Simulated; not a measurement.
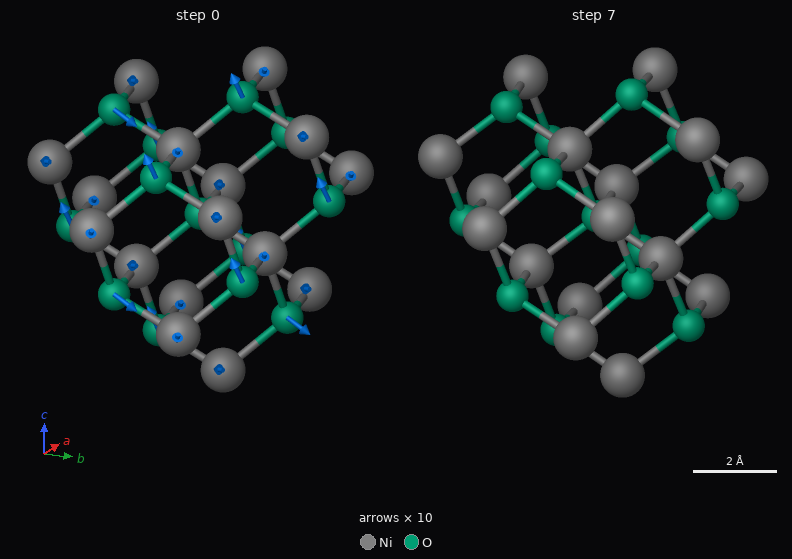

The structure of a crystal of NiO (built on the zincblende type) before (left) and after (right) a relaxation, at one scale. The blue arrows give the displacements (the part carried along by the change of the cell is left out), 10 times their true length.

The picture is a ball-and-stick view of the atoms within 4.2 Å of the atom that moves most (axes of the conventional cell (2 times the calculation's cell)), seen from a free direction. Lengths and directions refer to the drawn axes.

Computed with DFT PBE+U, scalar-relativistic, plane waves, PAW. Set-up: plane-wave cutoff 420 eV; k-point mesh 10 × 10 × 5; occupations gaussian; smearing width 0.05 eV; U Ni 6.2 eV; collinear spin; cell relaxed at fixed volume; force threshold 0.01 eV/Å; at most 40 steps.

> Describe what moved and what it gained.

The run was cut off at its time limit before the relaxation converged, so the last structure is only a point on the way. After 6 accepted moves (7 points after the start) the energy has fallen by 20.6 meV per atom. Largest force component: 0.41 eV/Å at the start, 0.14 eV/Å at the end. Pressure: −0.62 GPa at the start and −1.80 GPa at the end. The line search rejected the trial step at point 5 of the run, counted from 0. The largest moves relative to the cell, 0.074 Å, are those of O atoms. Largest moves by element: O 0.074 Å, Ni 0.036 Å. The drawn cell changes at constant volume: a 4.649 → 4.495 Å (−3.3 %), b = c 4.649 → 4.734 Å (+1.8 %), α 90.0° → 93.8°. Among the contacts that change: Ni–O 2.013 → 2.071 Å, Ni–O 2.013 → 1.983 Å, Ni–O 2.013 → 2.009 Å. Bond angles that change, for instance: Ni–O–Ni 109.5° → 117.0°, O–Ni–O 109.5° → 117.0°, Ni–O–Ni 109.5° → 105.5°. The space group (tolerance 0.01 Å) goes from F-43m (No. 216) to Pmn2_1 (No. 31).

Run time: the PBE+U fixed-volume relaxation behind this (4 atoms in its input) was stopped at its time limit after 6.6 min of wall time on 2 threads of Arm Neoverse V2, with a peak memory of 0.85 GiB. Launch command: `dft run input.yaml --threads 2 --pin off --max-ram 2662MiB --backend cpu --events-out ev --progress --plain --runs-dir out`. The host was shared with other jobs. The program was a development build.
